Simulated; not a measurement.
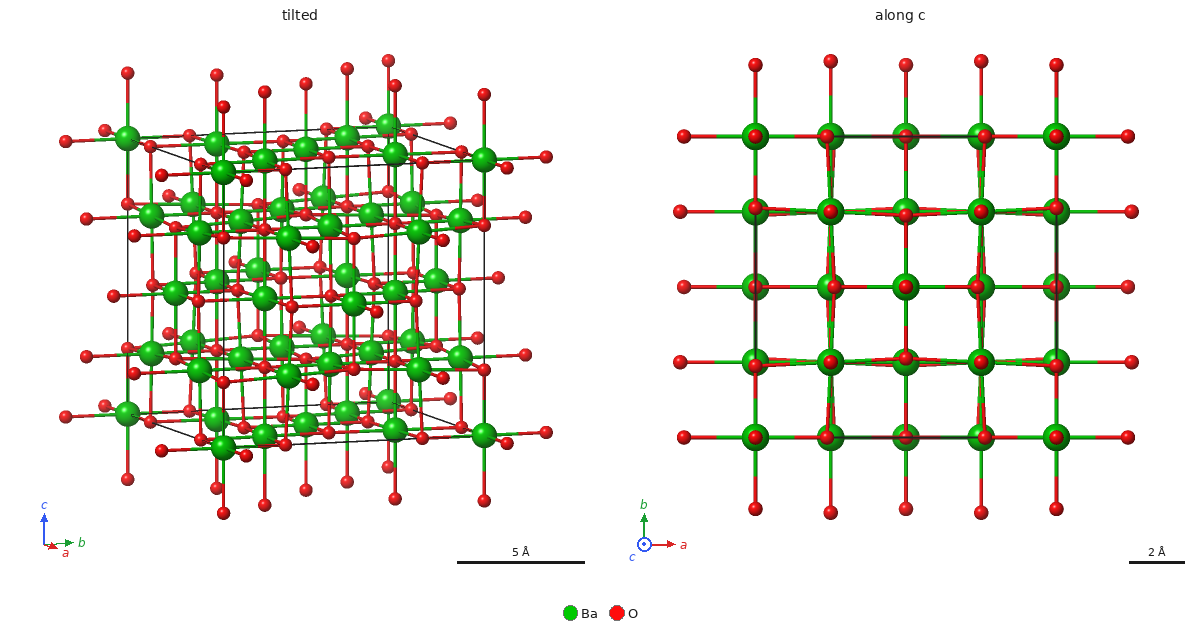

Ball-and-stick representation of a periodic structure, projected slightly off an axis and along the c axis. The frame is the conventional unit cell; atoms at its boundary are shown with their periodic copies. A few atoms beyond the faces are included. Cell: a = 11.00 Å, b = 11.00 Å, c = 11.00 Å, α = 90.00°, β = 90.00°, γ = 90.00°.

The geometry is that of a known structure type with a point defect put in, without relaxation. It was run through an electronic-structure code as a DFT input.

Summary of the structure:

The formula is Ba$_{7}$O$_{8}$. The structure has Fm-3m (No. 225) symmetry and a face-centred cubic lattice. It has 60 atoms to the cell (28 Ba, 32 O). The neighbours of Ba are six O in an octahedral arrangement at about 2.6 to 2.8 Å. O takes two kinds of site: 8c with six Ba in an octahedral arrangement at about 2.7 Å; 24e with five Ba in a square pyramidal arrangement at about 2.6 to 2.8 Å. The bonds build a three-dimensional framework.

The numbers come from DFT, PAW plane waves, PBE, using wavefunction cutoff 420 eV, k-points about 0.25 Å⁻¹ apart, Fermi-Dirac smearing of 0.1 eV, collinear spins.

Which atoms carry magnetic moments in this run, and how do they order?

The state reached is ferromagnetic. Sizes: O 0.3 μB; net moment 1.7 μB in the run's cell of 15 atoms.

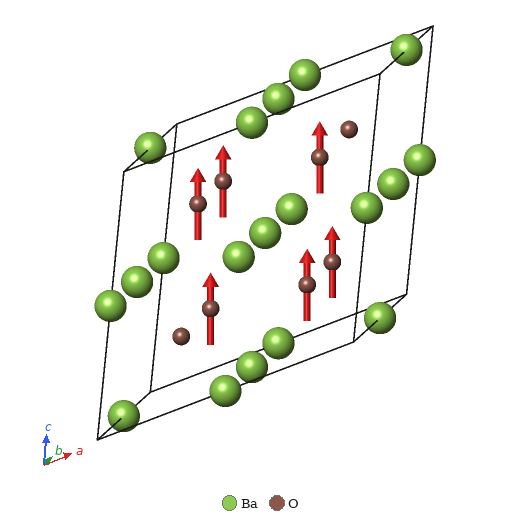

Site moments above 0.25 μB as arrows, small induced ones on non-metal atoms left out (red along the largest or up, blue against, purple across). The run's cell of 15 atoms is drawn, so axes and origin can differ from the first picture.

Metal or not?

No gap: in this calculation bands cross the Fermi level.

What charge does Bader's analysis assign to each element?

Ba +1.42 to +1.47 e; O -1.40 to -1.25 e.

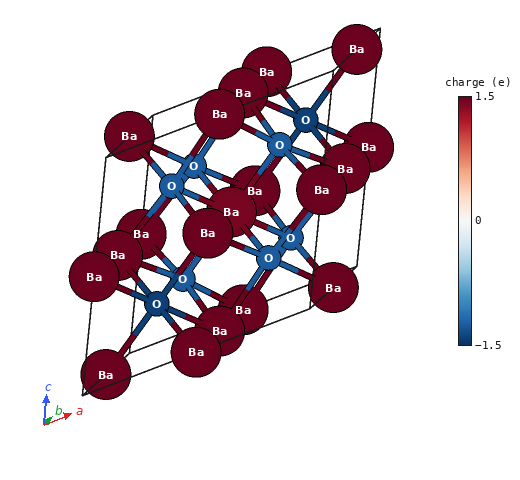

The atoms coloured by those charges. The run's cell of 15 atoms is drawn, so axes and origin can differ from the first picture.

Are forces and stress small enough to call this relaxed?

No. The largest force is 0.41 eV/Å, on O. The pressure is 1.2 GPa, so the cell would expand.

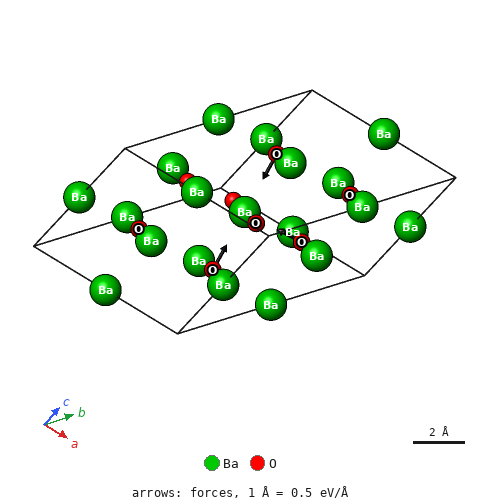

The forces as arrows. The run's cell of 15 atoms is drawn, so axes and origin can differ from the first picture.

Run time: the run behind this (15 atoms in its input) took 98 s on 2 threads (processor not recorded). The program was a development build.
